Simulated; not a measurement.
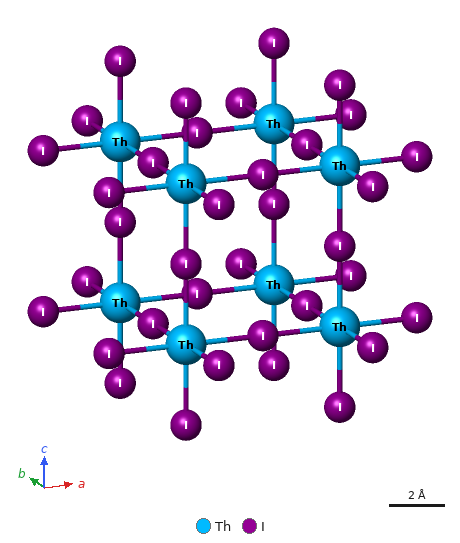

This is solid ThI₃ (built on the ReO3 type). A ball-and-stick model of the cell of the calculation, seen slightly off an axis.

Theory: DFT PBE, scalar-relativistic, plane waves, PAW. (plane-wave cutoff 420 eV; k-point mesh 6 × 6 × 6; occupations gaussian; smearing width 0.05 eV; no spin polarisation)

Change: All lengths are scaled by −2.1 % (volume −6.0 %), the atoms keeping their fractional coordinates. No relaxation follows.

**What is the effect?**

Energy change: +15.6 meV per atom. Pressure: −0.1 GPa before, 1.7 GPa after. All forces vanish by symmetry. Near-neighbour distances before and after: I–Th 3.095 → 3.031 Å. The space group stays Pm-3m (No. 221).

The changed structure in the same view:

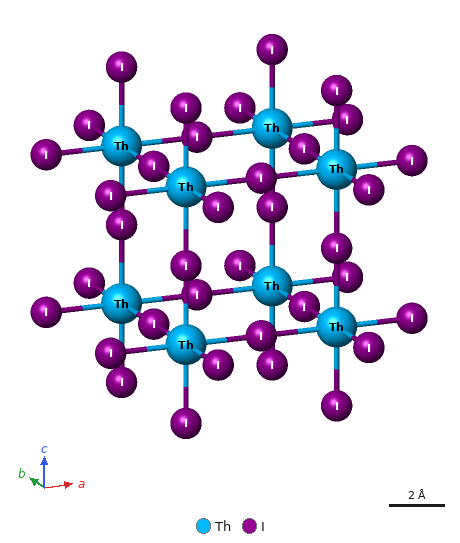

Limits of the set-up: an odd number of electrons was run without spin polarisation, which fails if the electron would localise.

Cost: of two timed runs behind this (PBE single point; inputs of 4 atoms), the shorter took 4.7 s of wall time and the longer 5 s, on 2 threads of Arm Neoverse V2. The hosts were shared, so the times are rough. The program was a development build.
